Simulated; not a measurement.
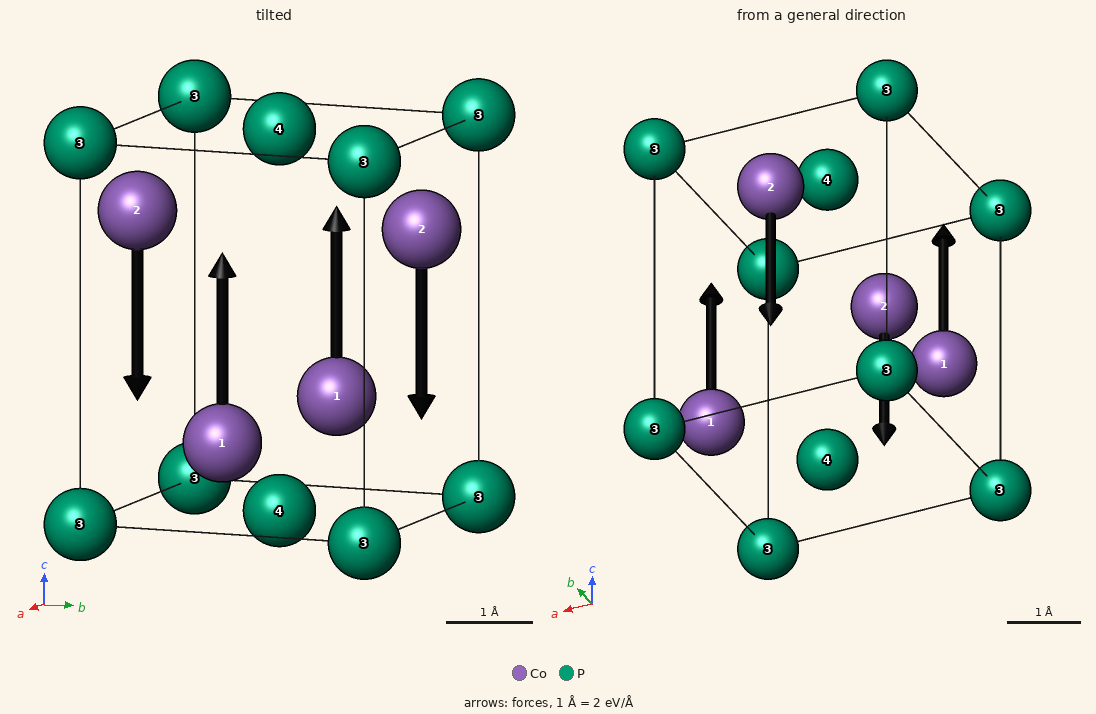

Spheres-only drawing of the structure, looking slightly off an axis and from a general direction. Lines trace the edges of the simulation cell. The arrows are the computed forces on the atoms.

System: CoP. Calculation details: DFT, PAW plane waves, PBEsol; E_cut = 420 eV, a 7×7×6 k-point grid, Fermi-Dirac smearing of 0.031 eV, no spin polarisation (a spin-restricted run, not always the ground state).

Could this be the end point of a relaxation?

No. The atoms still feel forces of up to about 3.6 eV/Å, far above a usual threshold of 0.01 to 0.03 eV/Å.

Which atom is pushed hardest?

Co1 and Co2, about 3.6 eV/Å.

The geometry is that of a generated cell, made by putting these elements into a known structure type (the compound may or may not exist in this form), without relaxation. It went into a calculation with the program.

The run behind this (4 atoms in its input) took 69 s of wall time on one thread (processor not recorded). The program was a development build.
